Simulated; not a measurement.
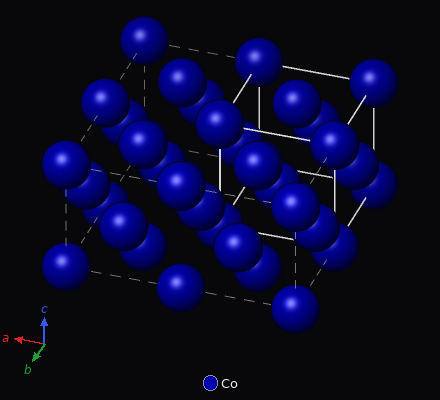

Co (Fm-3m, No. 225): coordinates from a relaxation with DFT, revPBE, plane waves (420 eV) with PAW, scalar-relativistic; the starting structure was generated, so it need not be a known form of this composition.

```cif
data_structure
_symmetry_space_group_name_H-M 'Fm-3m'
_symmetry_Int_Tables_number 225
_cell_length_a 3.5449
_cell_length_b 3.5449
_cell_length_c 3.5449
_cell_angle_alpha 90.000
_cell_angle_beta 90.000
_cell_angle_gamma 90.000
_cell_volume 44.55
loop_
_atom_site_label
_atom_site_type_symbol
_atom_site_symmetry_multiplicity
_atom_site_Wyckoff_symbol
_atom_site_fract_x
_atom_site_fract_y
_atom_site_fract_z
_atom_site_occupancy
Co1 Co 4 a 0.00000 0.00000 0.00000 1
```

### What will a map of the projected electrostatic potential along [001] show? Computed as the sum of neutral-atom potentials (tabulated electron scattering factors, B = 0.8 Å²) projected along the beam and smoothed by 0.25 Å; brighter is more positive. The display is stretched by a gamma of 0.7; percentages refer to the linear signal.

The columns repeat on a square net with a repeat of 1.77 Å (plane group p4mm). All columns are alike (Co). The shortest distance between visible columns is 1.77 Å in projection. Along the beam the structure repeats every 3.54 Å (by the cell; the image doesn't show it).

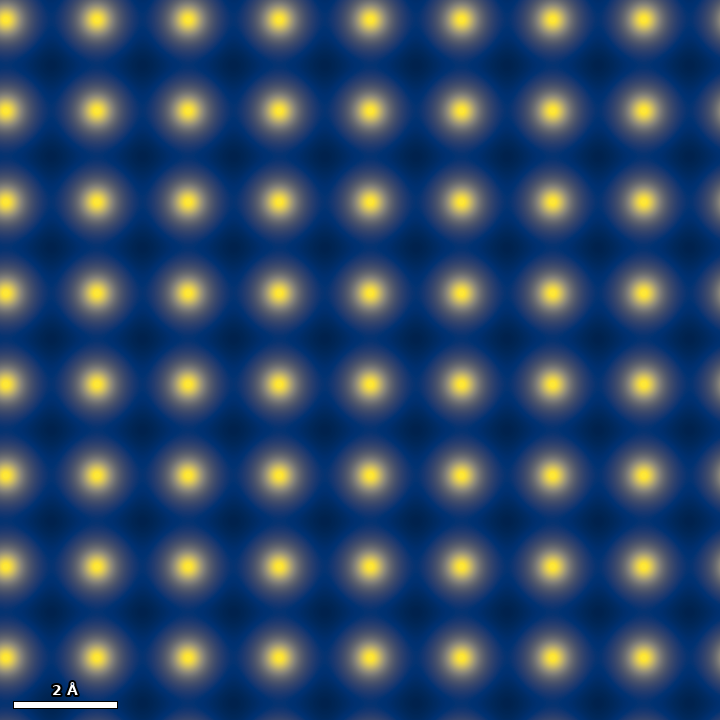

The simulated image.

### What mean inner potential do neutral atoms give for this crystal?

About 29 V (the sum of the forward scattering factors over the cell volume; bonding usually lowers the true value).

The revPBE relaxation behind this needed 8.3 s (wall time) on 2 threads (processor not recorded). The program was a development build.
